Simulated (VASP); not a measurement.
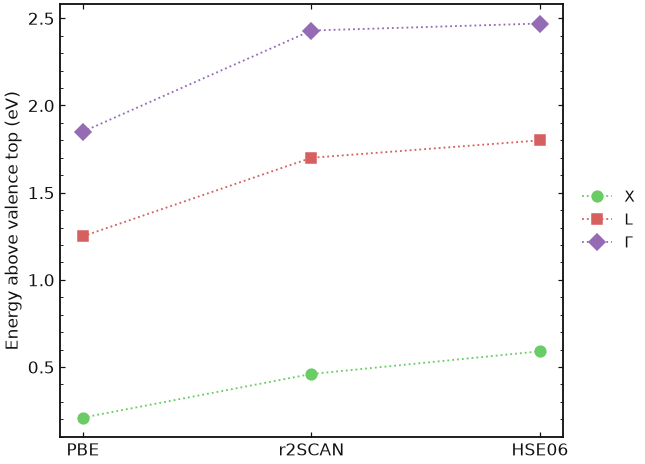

Lowest conduction level at each named k point, counted from the valence-band top at Γ, by several methods on one cell of antifluorite-type Mg₂Si, space group Fm-3m (No. 225), 3 atoms in the primitive cell; cubic a = 6.359 Å. All runs are without spin-orbit coupling and carry no moments.

```
method  program  X (eV)  L (eV)  Γ (eV)
   PBE     VASP    0.21    1.25    1.85
r2SCAN     VASP    0.46    1.70    2.43
 HSE06     VASP    0.59    1.80    2.47
```

Question: One method is left out: PBE0. Predict its row. It was run as: PBE0, VASP PAW PBE potentials, release 64 (Si, Mg), 6×6×6 k mesh, 520 eV cutoff, Gaussian smearing of 0.02 eV (VASP 6.6.1).

Answer: PBE0 keeps the long-range exact exchange that HSE06 screens off, so it lies above HSE06, here by 0.61 eV at X. PBE0 gives 1.20 eV at X, 2.43 eV at L and 3.09 eV at Γ, which is +0.99 eV from PBE at X.

Question: Does PBE0 shift these levels rigidly from PBE?

Answer: The shifts are +0.99 eV at X, +1.18 eV at L and +1.24 eV at Γ: a spread of 0.25 eV on a mean of 1.14 eV, so one shift describes them only roughly.

Question: How do the methods rank at X?

Answer: From low to high: PBE 0.21, r2SCAN 0.46, HSE06 0.59, PBE0 1.20 eV.

Settings. PBE: VASP PAW PBE potentials, release 64 (Si, Mg), 8×8×8 k mesh, 520 eV cutoff, Gaussian smearing of 0.02 eV (VASP). r2SCAN: VASP PAW PBE potentials, release 64 (Si, Mg), 8×8×8 k mesh, 520 eV cutoff, Gaussian smearing of 0.02 eV (VASP 6.6.1). HSE06: VASP PAW PBE potentials, release 64 (Si, Mg), 6×6×6 k mesh, 520 eV cutoff, Gaussian smearing of 0.02 eV (VASP).

The cell was built by a generator and needn't be a form met in nature. r2SCAN, HSE06 and PBE0: the PAW data sets were made with another functional. LDA, GGA and most meta-GGA functionals understate gaps.

Time and hardware: 4 timed runs behind this (inputs of 3 atoms) needed 6.2 to 65 s of wall time each, on 4 MPI ranks of Intel Xeon 6975P-C (Granite Rapids). Launch command: `mpirun -np 4 vasp_std > vasp.out`. The hosts were shared with other jobs, which can slow a run.
